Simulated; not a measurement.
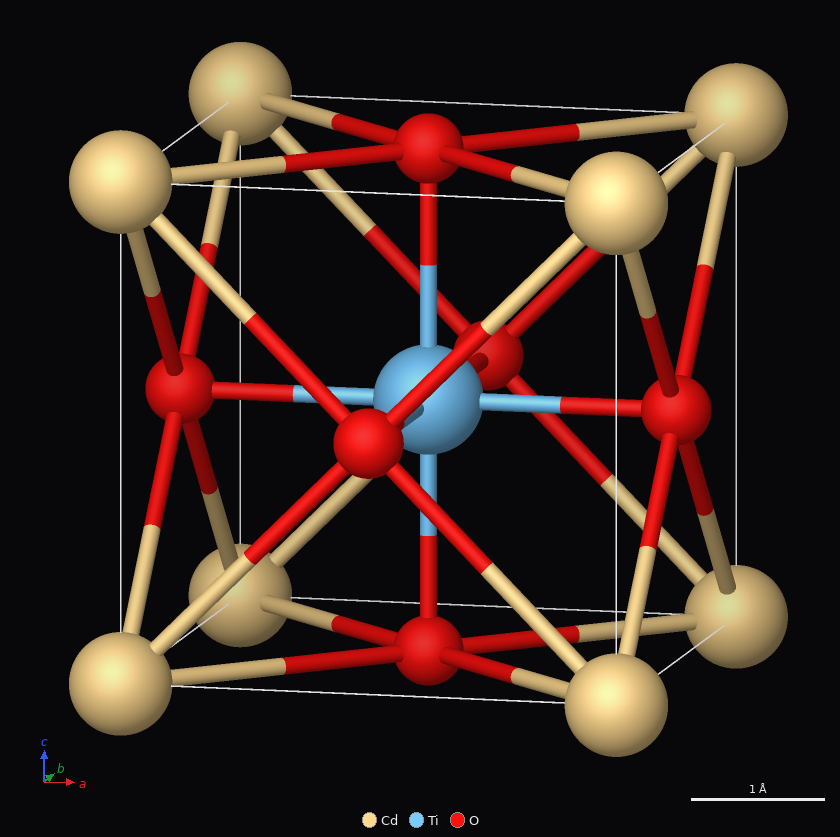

Ball-and-stick drawing of the structure, looking slightly off an axis. One conventional unit cell is framed, with atoms on its boundary repeated.

TiCdO₃, cubic perovskite, space group Pm-3m (No. 221), a = 3.844 Å, b = 3.844 Å, c = 3.844 Å, α = 90.00°, β = 90.00°, γ = 90.00°. The model was built from a structure type filled with these elements by a generator (whether the compound takes this form wasn't checked). Earlier steps of the study, as a rule a relaxation of our own, may have changed the cell and positions, so they can lie some per cent off the listed ones. It was run through an electronic-structure code as a DFT input.

This one geometry was computed with an electronic-structure code (DFT, plane waves, PAW) at three levels of theory: HSE06, PBE and r2SCAN. It was relaxed beforehand with r2SCAN.

### Which level gives the highest pressure at this volume, and what does that say about its equilibrium volume?

Highest: PBE (5.6 GPa), which points to the largest equilibrium volume. Lowest, with the smallest volume: HSE06 (-1.4 GPa). Levels within 0.5 GPa of each other can't be told apart.

### How does the band gap change with the level of theory?

PBE: a gap of 0.07 eV, indirect; r2SCAN: a gap of 0.64 eV, indirect; HSE06: a gap of 1.50 eV, indirect.

### Collect the results in a table.

| level | cutoff (eV) | k-mesh of the run's cell | gap (eV) | pressure (GPa) |
| --- | --- | --- | --- | --- |
| HSE06 | 420 | 4×4×4 | 1.50 | -1.4 |
| PBE | 420 | 6×6×6 | 0.07 | 5.6 |
| r2SCAN | 500 | 6×6×6 | 0.64 | 0.0 |

Gaps are taken on the k-mesh, the band path or extra points of each run.

Wall time of the runs with 5 atoms in the input: PBE single point, 0.88 s; r2SCAN single point, 2.4 s; HSE06 single point, 23 s. They ran on 4 threads of Arm Neoverse V1. Launch command: `dft run input.yaml --threads 4 --pin off --max-ram 4608MiB --backend cpu --events-out ev --progress --plain --runs-dir out`. Each time covers all that its run computed. The hosts were shared, so the times are rough. The program was a development build.
